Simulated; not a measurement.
## LaZn5 (charge +10): single-point calculation

System: LaZn5 (P6/mmm, 18 atoms in the cell, total charge +10).
Method: DFT, PBE, plane waves, PAW, no spin polarisation.

The structure was built on a prototype by a generator; it need not be a known phase. Some settings of this run were made unusual or wrong on purpose. Figures and captions count atoms from 1; the log counts them from 0 in places.

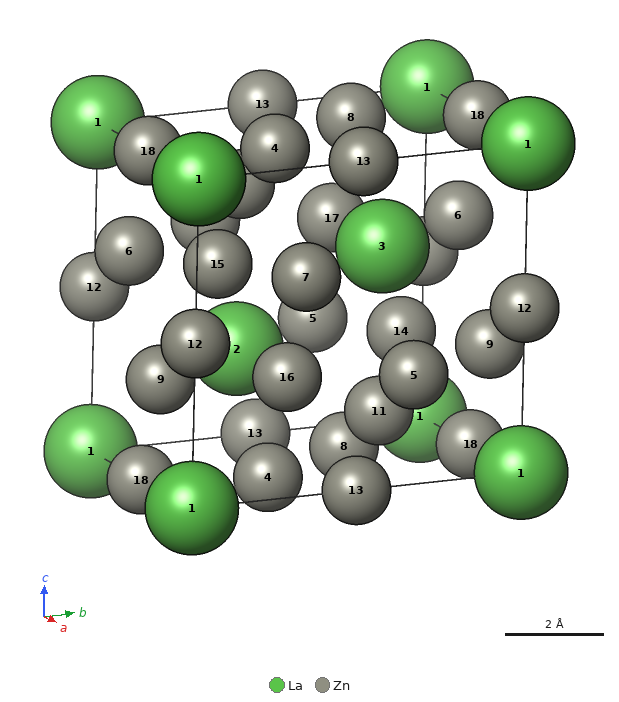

*The input geometry (spheres-only view of the cell of the calculation, seen slightly off an axis; atoms are numbered from 1 in the order of the input). An atom can appear more than once, as a periodic image.*

What the run reported

| quantity | value |
| --- | --- |
| outcome | converged |
| space group (tolerance 0.01 Å) | P6/mmm (191) |
| electrons treated | 203 |
| free energy | −68648.8187 eV |
| Fermi energy | 10.489 eV |
| gap on the k-point mesh | none (metallic) |
| pressure | 17.58 GPa |
| largest force (length of the vector) | under 0.001 eV/Å |
| hardware | 8 threads of Arm Neoverse V1, 24 GiB of memory available, shared host |
| wall time | 3.9 s (CPU time 28 s) |
| peak memory | 1.4 GiB |

This input holds a deliberate fault: a charge that the system can't hold (`total_charge`). So large a charge makes the cell unphysical, and its energy depends on the uniform background. The program still converged; that alone doesn't make its numbers results for the intended system. The cell is charged and computed with a neutralising background, so its energy and pressure depend on the cell and aren't those of a real crystal.

Input
```yaml
crystal:
  lattice:
    - [2.7315674863, -4.7312136706, 4.2794638419]
    - [2.7315674863, 4.7312136706, 4.2794638419]
    - [-5.4631349726, 0.0, 4.2794638419]
  atoms:
    - { symbol: La, position: [1.0, 0.0, 1.0] }
    - { symbol: La, position: [0.3333333333, 0.3333333333, 0.3333333333] }
    - { symbol: La, position: [0.6666666667, 0.6666666667, 0.6666666667] }
    - { symbol: Zn, position: [0.6666666667, 0.3333333333, 0.0] }
    - { symbol: Zn, position: [1.0, 0.6666666667, 0.3333333333] }
    - { symbol: Zn, position: [0.3333333333, 0.0, 0.6666666667] }
    - { symbol: Zn, position: [0.0, 0.3333333333, 0.6666666667] }
    - { symbol: Zn, position: [0.3333333333, 0.6666666667, 1.0] }
    - { symbol: Zn, position: [0.6666666667, 0.0, 0.3333333333] }
    - { symbol: Zn, position: [0.3333333333, 0.3333333333, 0.8333333333] }
    - { symbol: Zn, position: [0.6666666667, 0.6666666667, 0.1666666667] }
    - { symbol: Zn, position: [0.0, 0.0, 0.5] }
    - { symbol: Zn, position: [0.0, 0.5, 0.0] }
    - { symbol: Zn, position: [0.3333333333, 0.8333333333, 0.3333333333] }
    - { symbol: Zn, position: [0.6666666667, 0.1666666667, 0.6666666667] }
    - { symbol: Zn, position: [0.8333333333, 0.3333333333, 0.3333333333] }
    - { symbol: Zn, position: [0.1666666667, 0.6666666667, 0.6666666667] }
    - { symbol: Zn, position: [0.5, 0.0, 0.0] }
basis:
  ecutwfc: 420
  xc_grid: 2
kpoints:
  mp_grid: { grid: [3, 3, 3], shift: [0.0, 0.0, 0.0] }
hamiltonian:
  xc: pbe
scf:
  occupations: { method: gaussian, width: 0.05 }
  max_iter: 60
output:
  forces: true
  eigenvalues: true
  stress: true
total_charge: 10
```

Launched with:
```bash
dft run input.yaml --threads 8 --pin off --max-ram 14336MiB --backend cpu --events-out ev --progress --plain --runs-dir out
```

What the program printed
```
Engine: dft, aarch64-unknown-linux-gnu
Pseudopotentials: kind: paw
Pseudopotential: La, paw, valence charge 11, recommended cutoff 420 eV (normal), La.paw
Pseudopotential: Zn, paw, valence charge 12, recommended cutoff 420 eV (normal), Zn.paw
Functional definition: PBE
  parameter kappa = 0.804
  parameter beta = 0.06672455060314922
  exchange = pbe_x(kappa = kappa, mu = beta*pi^2/3)
  correlation = pbe_c(beta = beta)
Crystal: 18 atoms, lattice volume = 331.837 Å³
Basis set: ecut = 420 eV, 6447 PW (Γ), exchange–correlation on 96×96×96 points (8 copies of the dense FFT grid, shifted against one another)
Bands: 122, of which v1, the nominal top of the filled ones, is band 102 counted from 1 (101 counted from 0)
Symmetry: 36 space group operations
Space group: P6/mmm (ITA 191), of the structure as read, at distance tolerance 6.9e-5 Å
k-points: 6 of 27
Non-local potential: La, projectors of the file, l = 0: 3, l = 1: 2, l = 2: 2, l = 3: 3
Non-local potential: Zn, projectors of the file, l = 0: 2, l = 1: 2, l = 2: 3, l = 3: 1
PAW form: soft (Blöchl's): semilocal exchange-correlation on the pseudo side does not see the compensation charge
PAW one-centre angular grid: La, 590 points (default); XC on 64 Gauss nodes
PAW one-centre angular grid: Zn, 590 points (default); XC on 64 Gauss nodes
Initial density: superposition of atomic densities (neutral atoms scaled as one to the charged cell's electrons: chi_scale 0, normalization atom), corrected by the library's trained network
Initial wavefunctions: pseudopotential atomic-orbital guess
Functional: x = pbe(κ = 0.804, μ = 0.2195149727645171), c = pbe(β = 0.06672455060314922)
SCF iter   1: F=—  HF=-68705.402763 eV  |F-HF|=—  |Δ(HF+E_count)|=         —  Δρ=2.35e-1  dr2=1.28e2  ethr=1.77e-3  ⟨swp⟩=7.5  Hψ=3466  notcnv=0  defer=2
preconditioner: auto → Resta (q_TF=auto, 2.514 Å⁻¹)  ε∞=4.9  [insulator: Δε(μ)=0.247 eV  Ē_g=14.490 eV  σ=0.050 eV  W_gap=0.76  n_scr=86 (ndim 8)  ℏωp=28.6 eV  f_vac=0.000  D(μ)=7.47/eV (n_scr^D=44)  ε∞_Penn≈4.9]
SCF iter   2: F=—  HF=-68658.032546 eV  |F-HF|=—  |Δ(HF+E_count)|=    4.74e1  Δρ=4.00e-2  dr2=1.07e1  ethr=1.77e-3  ⟨swp⟩=4.2  Hψ=2036  notcnv=0  defer=84
SCF iter   3: F=—  HF=-68649.907165 eV  |F-HF|=—  |Δ(HF+E_count)|=    8.13e0  Δρ=3.69e-2  dr2=6.27e0  ethr=1.77e-3  ⟨swp⟩=3.3  Hψ=1264  notcnv=0  defer=84
SCF iter   4: F=—  HF=-68648.568262 eV  |F-HF|=—  |Δ(HF+E_count)|=    1.34e0  Δρ=2.26e-2  dr2=7.01e-1  ethr=1.77e-3  ⟨swp⟩=3.3  Hψ=1448  notcnv=0  defer=89
SCF iter   5: F=—  HF=-68649.071376 eV  |F-HF|=—  |Δ(HF+E_count)|=   5.03e-1  Δρ=1.59e-2  dr2=7.90e-1  ethr=3.45e-4  ⟨swp⟩=3.5  Hψ=1471  notcnv=0  defer=82
SCF iter   6: F=—  HF=-68648.955203 eV  |F-HF|=—  |Δ(HF+E_count)|=   1.16e-1  Δρ=1.25e-2  dr2=4.53e-1  ethr=3.45e-4  ⟨swp⟩=2.5  Hψ=699  notcnv=0  defer=82
SCF iter   7: F=—  HF=-68648.853102 eV  |F-HF|=—  |Δ(HF+E_count)|=   1.02e-1  Δρ=7.09e-3  dr2=1.30e-1  ethr=2.23e-4  ⟨swp⟩=3.3  Hψ=1153  notcnv=0  defer=82
SCF iter   8: F=—  HF=-68648.818900 eV  |F-HF|=—  |Δ(HF+E_count)|=   3.42e-2  Δρ=1.01e-3  dr2=2.63e-3  ethr=6.39e-5  ⟨swp⟩=2.8  Hψ=1383  notcnv=0  defer=86
SCF iter   9: F=—  HF=-68648.818516 eV  |F-HF|=—  |Δ(HF+E_count)|=   3.84e-4  Δρ=1.29e-4  dr2=5.90e-5  ethr=1.30e-6  ⟨swp⟩=2.0  Hψ=1183  notcnv=0  defer=62
automatic band count: iteration 9 solves 118 bands in place of 122: the levels show a gap, and the empty bands left out lie too high to hold charge; the band table lists the bands solved (type scf.n_extra_bands for more)
SCF iter  10: F=—  HF=-68648.818662 eV  |F-HF|=—  |Δ(HF+E_count)|=   1.46e-4  Δρ=1.94e-5  dr2=1.76e-6  ethr=2.90e-8  ⟨swp⟩=2.0  Hψ=1256  notcnv=0  defer=62
SCF iter  11: F=—  HF=-68648.818664 eV  |F-HF|=—  |Δ(HF+E_count)|=   1.74e-6  Δρ=8.86e-6  dr2=2.28e-7  ethr=8.68e-10  ⟨swp⟩=2.2  Hψ=1257  notcnv=0  defer=62
SCF iter  12: F=-68648.818664 eV  HF=-68648.818664 eV  |F-HF|=2.34e-8  |Δ(HF+E_count)|=   1.06e-8  Δρ=2.51e-6  dr2=1.18e-8  ethr=4.93e-11  ⟨swp⟩=14.8  Hψ=4003  notcnv=0
SCF 1 converged in 12 iterations: F = -68648.818664 eV  dr2 = 1.18e-8
  greatest PAW one-centre occupation: 0.979 electrons in one spin orbital (limit 2), on the Zn atom at site 11 (counted from 0), in its partial waves of l = 2
```

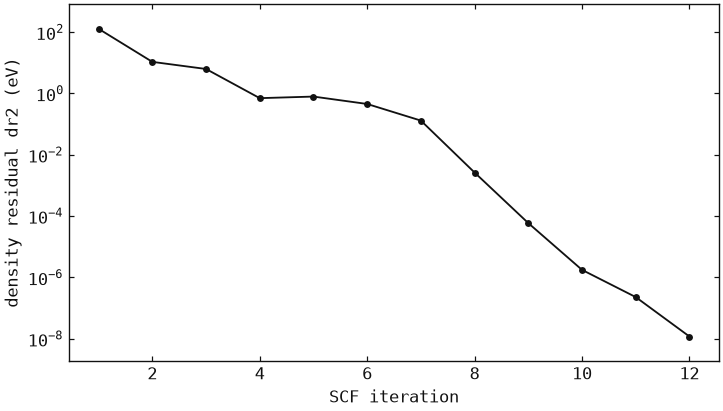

*Convergence of the self-consistent field: density residual dr2 against the SCF iteration.*

The residual falls almost steadily, with no more than small rises.

```
SCF converged after 12 iterations
Free energy (F): -68648.818664 eV
Harris-Foulkes:  -68648.818664 eV  (|F-HF|=2.34e-8)
Internal energy: -68648.808204 eV  (E = F + TS)
E sigma→0 (E₀):  -68648.813434 eV
Entropy (-TS):   -0.010460 eV (-0.581 meV/atom)
Fermi energy:    10.489024 eV
--- Per-component energies (eV) ---
  E_band       = 620.764939
  E_kinetic    = 2426.737346
  E_local      = -26618.575301  (includes V_loc(G=0)·N_el)
  E_nonlocal   = 9386.994602
  E_hartree    = 11284.430192
  E_xc         = -2393.258389
  E_vxc        = -1113.231261  (∫ρ·V_xc dr)
  E_paw        = -43593.211423  (= ΣΔE_a)
  E_vpaw       = -6029.994795  (= ΣTr[D̂ρ^β])
  E_aug_tail   = -0.005555  (compensation charges beyond the density's cutoff)
  E_ewald      = -19141.919676
  E_smearing   = -0.010460  (= −TS)
  E_closure    = -0.000000  (closes the sum)
  E_deformation_potential = 169.237153  (in the stress; not in F)
  Σ components = -68648.818664   (vs F -68648.818664, Δ=0.00e0)
--- Forces (eV/Å), atoms counted from 1 ---
  atom   1  La     0.00000000     0.00000000     0.00000000
  atom   2  La     0.00000000     0.00000000     0.00000000
  atom   3  La     0.00000000     0.00000000     0.00000000
  atom   4  Zn    -0.00000000    -0.00000000     0.00000000
  atom   5  Zn    -0.00000000    -0.00000000     0.00000000
  atom   6  Zn    -0.00000000    -0.00000000     0.00000000
  atom   7  Zn    -0.00000000     0.00000000    -0.00000000
  atom   8  Zn    -0.00000000     0.00000000    -0.00000000
  atom   9  Zn     0.00000000     0.00000000    -0.00000000
  atom  10  Zn     0.00000000     0.00000000     0.00000000
  atom  11  Zn    -0.00000000     0.00000000     0.00000000
  atom  12  Zn     0.00000000     0.00000000     0.00000000
  atom  13  Zn    -0.00000000     0.00000000     0.00000000
  atom  14  Zn     0.00000000     0.00000000    -0.00000000
  atom  15  Zn     0.00000000    -0.00000000    -0.00000000
  atom  16  Zn     0.00000000    -0.00000000     0.00000000
  atom  17  Zn    -0.00000000    -0.00000000    -0.00000000
  atom  18  Zn     0.00000000    -0.00000000     0.00000000
  max |Σ_I F_I| component: 3.39e-17 eV/Å
--- Stress (GPa, compression-positive) ---
       17.768029      -0.000000       0.000000
        0.000000      17.768029      -0.000000
        0.000000      -0.000000      17.195463
  P = ⅓ Tr σ = 17.5772 GPa (175.772 kbar)
--- Band table (eV; the first three rows and the last of 6) ---
  k-point 0: bands = ["-21.7735", "-21.7631", "-21.7631", "-5.4691", "-5.4691", "-5.4691", "-5.4691", "-5.4539", "-5.4539", "-5.4513", "-5.4513", "-5.2885", "2.3766", "3.5621", "3.5621", "3.5621", "3.5621", "3.5949", "3.7332", "3.7332", "3.7420", "3.7420", "3.8185", "3.8185", "3.8516", "3.8779", "3.8779", "3.8941", "3.8941", "3.8941", "3.8941", "3.9787", "3.9787", "3.9835", "3.9835", "4.0199", "4.0199", "4.0199", "4.0199", "4.0908", "4.0908", "4.0908", "4.0908", "4.0921", "4.1186", "4.1259", "4.1259", "4.2243", "4.2243", "4.2347", "4.2347", "4.2347", "4.2347", "4.2721", "4.2721", "4.3015", "4.3015", "4.3790", "4.3790", "4.3826", "4.3826", "4.4111", "4.4111", "4.4111", "4.4111", "4.4189", "4.4794", "4.5103", "4.5103", "4.5143", "4.5143", "4.5430", "4.5430", "4.5430", "4.5430", "4.6027", "4.6027", "4.6355", "4.6355", "4.6355", "4.6355", "4.6683", "4.6683", "4.6822", "4.6822", "4.8263", "4.8800", "4.8800", "5.6685", "5.6685", "5.6685", "5.6685", "8.0744", "8.3972", "8.3972", "8.3972", "8.3972", "8.5560", "8.5560", "8.8061", "8.8061", "10.6211", "10.6902", "11.0518", "11.0518", "11.6779", "11.6779", "12.1964", "12.1964", "12.1964", "12.1964", "12.6067", "12.6067", "12.6243", "12.6243", "12.6493", "12.6493", "12.7010"]
  k-point 1: bands = ["-21.7717", "-21.7673", "-21.7606", "-5.4991", "-5.4884", "-5.4759", "-5.4716", "-5.4604", "-5.4552", "-5.4406", "-5.3804", "-5.3158", "2.6854", "3.2732", "3.5524", "3.5783", "3.6300", "3.7092", "3.7210", "3.7329", "3.7575", "3.7746", "3.7864", "3.8384", "3.8385", "3.8394", "3.8453", "3.8472", "3.8680", "3.8741", "3.9053", "3.9079", "3.9120", "3.9421", "3.9660", "3.9865", "4.0018", "4.0313", "4.0322", "4.1072", "4.1410", "4.1411", "4.1453", "4.1568", "4.1570", "4.1801", "4.1948", "4.1950", "4.2070", "4.2096", "4.2597", "4.2758", "4.2912", "4.3020", "4.3085", "4.3142", "4.3369", "4.3471", "4.3864", "4.4026", "4.4135", "4.4153", "4.4307", "4.4314", "4.4652", "4.4720", "4.4727", "4.4958", "4.5110", "4.5139", "4.5153", "4.5166", "4.5225", "4.5481", "4.5531", "4.5543", "4.5592", "4.5710", "4.5961", "4.6060", "4.6324", "4.6633", "4.6955", "4.7454", "4.7574", "4.7732", "4.7765", "4.8143", "4.8492", "5.6025", "6.0291", "6.5742", "6.8885", "7.2242", "7.6956", "8.3488", "8.8348", "8.8947", "9.5373", "9.6367", "10.2121", "10.3833", "10.7676", "10.8032", "11.1558", "11.4800", "11.5865", "11.5931", "12.0881", "12.2976", "12.5153", "12.5210", "12.5568", "12.5637", "12.6039", "12.6224", "12.6279", "12.6374"]
  k-point 2: bands = ["-21.7707", "-21.7681", "-21.7607", "-5.5123", "-5.5010", "-5.4665", "-5.4663", "-5.4630", "-5.4477", "-5.4433", "-5.3841", "-5.3142", "2.9250", "3.2674", "3.5356", "3.5698", "3.5826", "3.6365", "3.7310", "3.7418", "3.7744", "3.7960", "3.8057", "3.8155", "3.8255", "3.8335", "3.8340", "3.8635", "3.8909", "3.8971", "3.8994", "3.9026", "3.9197", "3.9315", "3.9327", "3.9334", "3.9780", "3.9926", "4.0240", "4.0315", "4.0929", "4.1374", "4.1614", "4.1838", "4.1892", "4.1905", "4.2157", "4.2317", "4.2330", "4.2473", "4.2915", "4.2976", "4.3275", "4.3425", "4.3520", "4.3564", "4.3607", "4.3717", "4.3863", "4.4067", "4.4236", "4.4281", "4.4358", "4.4372", "4.4615", "4.4689", "4.4728", "4.4742", "4.5001", "4.5029", "4.5038", "4.5206", "4.5222", "4.5249", "4.5469", "4.5511", "4.5709", "4.5875", "4.5976", "4.6537", "4.6548", "4.6723", "4.7099", "4.7239", "4.7425", "4.7601", "4.7896", "4.8508", "5.0141", "5.2062", "5.4332", "6.6945", "6.9414", "7.1412", "8.1769", "8.2518", "8.3710", "9.0666", "9.6367", "10.0957", "10.2294", "10.4992", "10.5190", "10.8401", "11.0113", "11.3953", "11.4365", "12.0422", "12.1346", "12.1730", "12.4211", "12.4683", "12.5216", "12.5243", "12.5432", "12.5610", "12.5744", "12.6216"]
  k-point 5: bands = ["-21.7709", "-21.7672", "-21.7614", "-5.5091", "-5.4998", "-5.4997", "-5.4694", "-5.4574", "-5.4461", "-5.4337", "-5.3796", "-5.3145", "3.1251", "3.3653", "3.4285", "3.4299", "3.5370", "3.6360", "3.6561", "3.6672", "3.7680", "3.7773", "3.8196", "3.8290", "3.8312", "3.8626", "3.8768", "3.8899", "3.8918", "3.9603", "3.9635", "3.9635", "3.9651", "3.9869", "3.9922", "4.0182", "4.0435", "4.0530", "4.0688", "4.0726", "4.0762", "4.1064", "4.1608", "4.1647", "4.1809", "4.1844", "4.1903", "4.2047", "4.2120", "4.2342", "4.2687", "4.2759", "4.3103", "4.3166", "4.3264", "4.3521", "4.3641", "4.3644", "4.3746", "4.4113", "4.4201", "4.4262", "4.4421", "4.4431", "4.4650", "4.4687", "4.4940", "4.5014", "4.5021", "4.5070", "4.5145", "4.5279", "4.5315", "4.5447", "4.5652", "4.5774", "4.5964", "4.6088", "4.6140", "4.6225", "4.6415", "4.6702", "4.7315", "4.7373", "4.7749", "4.8081", "4.8182", "4.8507", "5.0010", "5.0883", "5.4533", "5.8277", "5.8779", "8.1379", "8.2237", "8.6773", "9.0495", "9.2048", "9.8478", "9.8500", "9.9991", "10.3283", "10.6347", "10.7494", "10.9522", "11.0324", "11.8260", "11.9010", "11.9782", "12.1912", "12.2406", "12.3203", "12.4760", "12.5105", "12.5575", "12.5617", "12.5840", "12.6154"]
```
